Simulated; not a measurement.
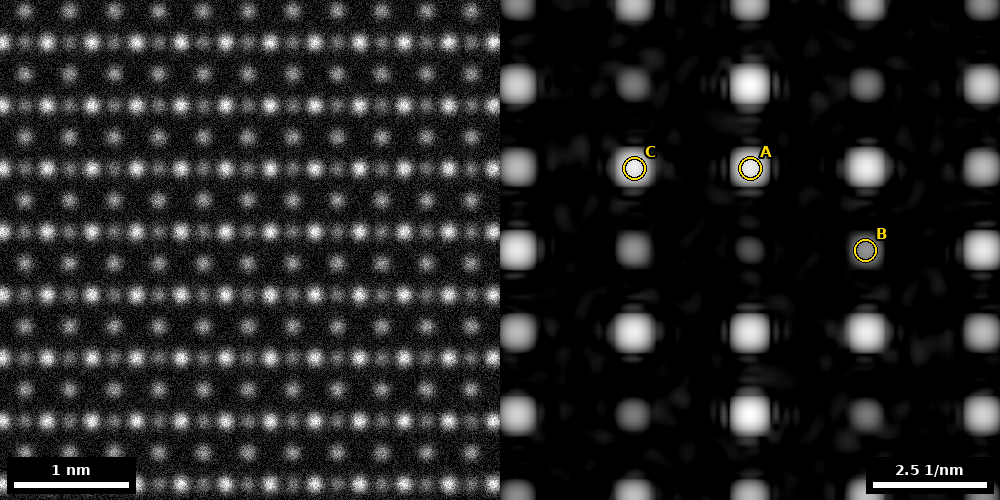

Dark-field STEM-like image of MoI₃ (Pm-3m, No. 221) along [110]. Simulated incoherent Z contrast: every atom adds Z^1.8 spread by a probe of 0.97 Å full width; channelling and multiple scattering are left out. The probe carries 15 % of its weight in a tail 2.5 times as wide. The display is stretched by a gamma of 0.65; percentages refer to the linear signal. Shot noise was added. Atomic positions: a calculation's starting geometry; the starting structure was generated, so it need not be a known form of this composition.

The right panel is the modulus of the image's Fourier transform on a logarithmic scale.

a = 5.532 Å, b = 5.532 Å, c = 5.532 Å, α = 90.00°, β = 90.00°, γ = 90.00°

Q: Index the marked spots and give their plane spacings (the zone axis points at the viewer; indices equivalent by symmetry, or all signs reversed, are as good).

A: (0 0 -1), d = 5.53 Å; B: (1 -1 0), d = 3.91 Å; C: (-1 1 -1), d = 3.19 Å. A and B enclose 90°, and every spot obeys the zone law hu + kv + lw = 0 for [110].

Timing: the run behind this (4 atoms in its input, 3 SCF iterations) took 36 s (wall time) on 4 threads (processor not recorded). The program was a development build.
